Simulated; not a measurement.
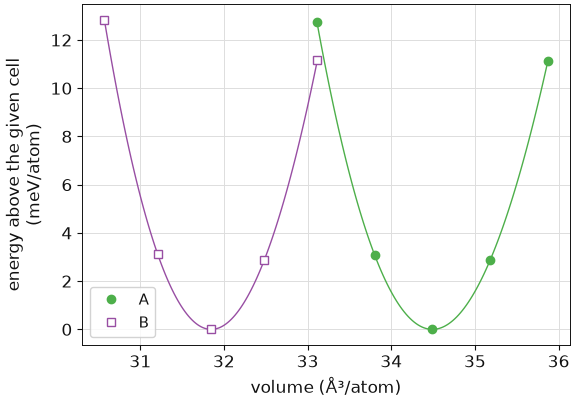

The figure compares two calculations of the energy against volume, each curve from its own zero. The first is for ThAs, space group F-43m (No. 216) (cell built by us, not taken from a database).

The cell holds 2 atoms.

Method: plane-wave density functional theory, PAW datasets, Gaussian smearing 0.05 eV: equation of state, the given cell scaled in volume with shape and atoms relaxed at each volume (as far as symmetry leaves them free); third-order Birch-Murnaghan fit. Level: LDA, no spin polarisation.

- PAW set: soft_2
- wave cutoff: 420 eV
- k mesh: 8×8×8
- symmetry use: detected

In the second, As is replaced by P on all its sites, which gives ThP in the same structure.

### Which of A and B is the second calculation, and what did the change do?

B. The equilibrium volume falls from 34.49 to 31.85 Å³/atom (−7.7 %) and the bulk modulus rises from 69.0 to 75.3 GPa (+9.1 %).

V0 and the bulk modulus come from third-order Birch–Murnaghan fits.

Run times: 10 of the runs behind this (LDA single point; inputs of 2 atoms) took 1.7 to 10 s of wall time each (median 1.8 s), on 4 threads of Arm Neoverse N1. The hosts were shared, and the program was a development build.
